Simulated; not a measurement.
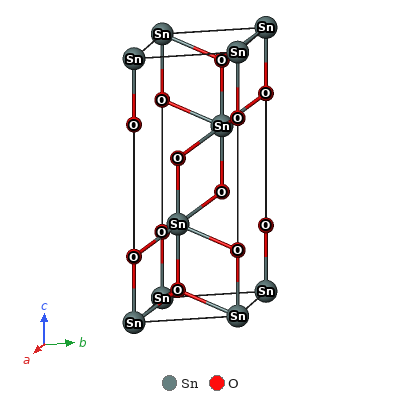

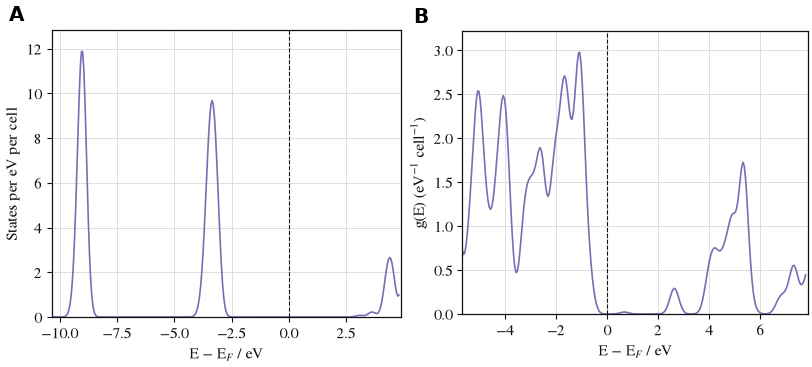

The first picture shows a structure, the second two computed total densities of states of different materials (energies from the Fermi level, put mid-gap where there is a gap; curves built from the levels of the k mesh are broadened by Gaussians of 0.3 to 0.4 eV). The structure was calculated with DFT, HSE06, plane waves, PAW, no spin polarisation.

Q: Which plot belongs to the structure shown?

A: B. The structure is SnO$_{2}$, space group R-3m (No. 166), 3 atoms in the cell, fluorite type, shear (111) strain +3.5%, and the calculation gives a gap of 1.3 eV. The other plot: A is CsCl, space group I4/mmm (No. 139), 2 atoms in the cell, rocksalt type, epitaxial (xy) strain −0.7% (HSE06, gap 6.2 eV).

Time and hardware: of two timed runs behind this (HSE06 single point; inputs of 2 to 3 atoms), the shorter took 22 s of wall time and the longer 24 s, on 4 threads (processor not recorded). The program was a development build.
